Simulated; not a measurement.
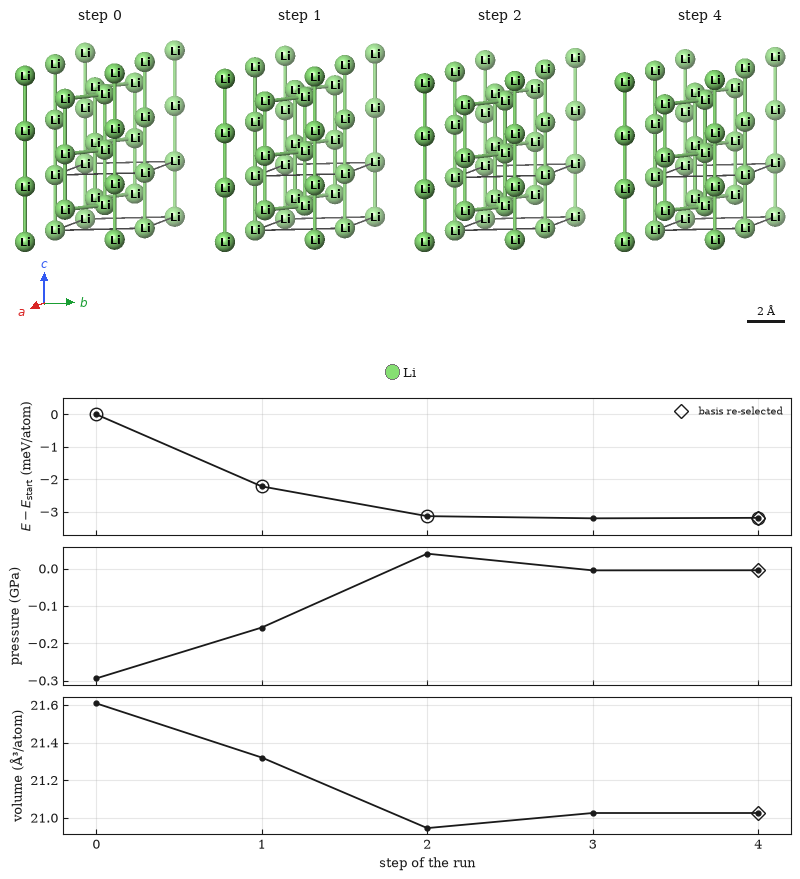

Frames of a relaxation of crystalline Li (a generated structure, set up in P6/mmm), marked on the history of the run. A ball-and-stick model of the cell of the calculation, repeated 2 × 1 × 3 with one cell outlined, seen slightly off an axis.

Phase: omega (AlB2-type).

Computed with an electronic-structure code, DFT, r2SCAN, plane waves (500 eV) with PAW, scalar-relativistic. (plane-wave cutoff 500 eV; k-point mesh 7 × 7 × 10; occupations fermi dirac; smearing width 0.1 eV; no spin polarisation; cell and atoms relaxed; force threshold 0.01 eV/Å; at most 60 steps)

Q: Describe the path.

A: The energy falls by 3.2 meV per atom in 3 accepted moves (4 points after the start). All forces vanish by symmetry, so only the cell relaxes. The pressure goes from −0.29 to 0.00 GPa. The SCF was repeated once at an unchanged geometry on a basis and grid sized afresh for the cell, which shifted the energy by less than 0.05 meV per atom at most. The atoms keep their places relative to the cell (all moves are under 0.005 Å). The volume changes by −2.7 %, with a = b 4.961 → 4.992 Å (+0.6 %), c 3.041 → 2.923 Å (−3.9 %). Among the contacts that change: Li–Li 3.041 → 2.923 Å, Li–Li 2.864 → 2.882 Å. The space group stays P6/mmm (No. 191). Energy changes below include the shifts from bases selected anew. From step 0 to 1: volume −1.3 %, energy −2.2 meV per atom. From step 1 to 2: volume −1.8 %, energy −0.9 meV per atom. From step 2 to 4: volume +0.4 %, energy −0.1 meV per atom.

```json
{"step": "0", "E − E(0), meV/atom": "0.00", "pressure, GPa": "-0.29", "volume, Å³/atom": "21.609", "note": ""}
{"step": "1", "E − E(0), meV/atom": "-2.22", "pressure, GPa": "-0.16", "volume, Å³/atom": "21.321", "note": ""}
{"step": "2", "E − E(0), meV/atom": "-3.13", "pressure, GPa": "0.04", "volume, Å³/atom": "20.945", "note": ""}
{"step": "3", "E − E(0), meV/atom": "-3.20", "pressure, GPa": "0.00", "volume, Å³/atom": "21.026", "note": ""}
{"step": "4", "E − E(0), meV/atom": "-3.18", "pressure, GPa": "0.00", "volume, Å³/atom": "21.026", "note": "same geometry, new basis"}
```

The r2SCAN relaxation behind this (3 atoms in its input) took 26 s (wall time) on one thread of Intel Xeon Platinum 8259CL (Skylake/Cascade Lake). Launch command: `dft run input.yaml --threads 1 --pin off --max-ram 3584MiB --backend cpu --events-out ev --progress --plain --runs-dir out`. The host was shared, and the program was a development build.
